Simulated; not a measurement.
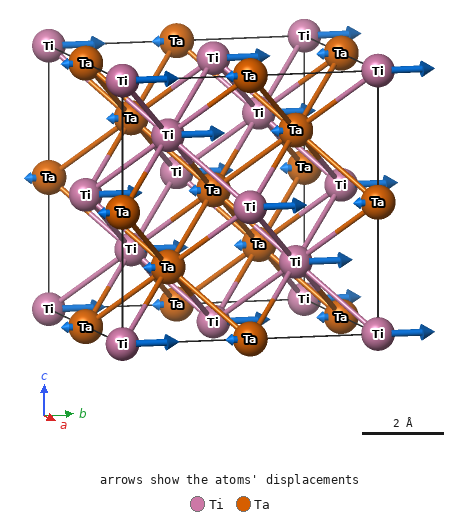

Lattice vibrations of solid TaTi (a generated structure), at the zone centre. The optical levels lie at 78 (×3), 87 (×3), 197 (×3) cm⁻¹. One mode is drawn. The blue arrows give the relative displacements of the atoms. Style: ball-and-stick. Shown: the conventional cell (4 times the calculation's cell), slightly off an axis. Lengths and directions refer to the drawn axes.

Method: DFT PBE, scalar-relativistic, plane waves, PAW. (plane-wave cutoff 420 eV; k-point mesh 14 × 14 × 14; occupations gaussian; smearing width 0.2 eV; no spin polarisation)

The frequencies depend somewhat on the k-mesh and the smearing.

**Which of these frequencies is the drawn mode's?**

The level at 87 cm⁻¹. This is the T₁u mode (triply degenerate; one member of the set is drawn), optical level 2 of 3, counted from below, infrared-active by symmetry. The Ti sublattice moves against the Ta sublattice, along b; the kinetic energy is shared as Ti 79 %, Ta 21 %. In this calculation the crystal has no gap, so free carriers would screen its infrared response.

Cost: the PBE phonon run behind this needed 7.8 min of wall time on one thread of Intel Xeon 6975P-C (Granite Rapids), with a peak memory of 2.5 GiB. Command: `dft run input.yaml --threads 1 --pin off --max-ram 2560MiB --backend cpu --events-out ev --progress --plain --runs-dir out`. The host was shared, and the program was a development build.
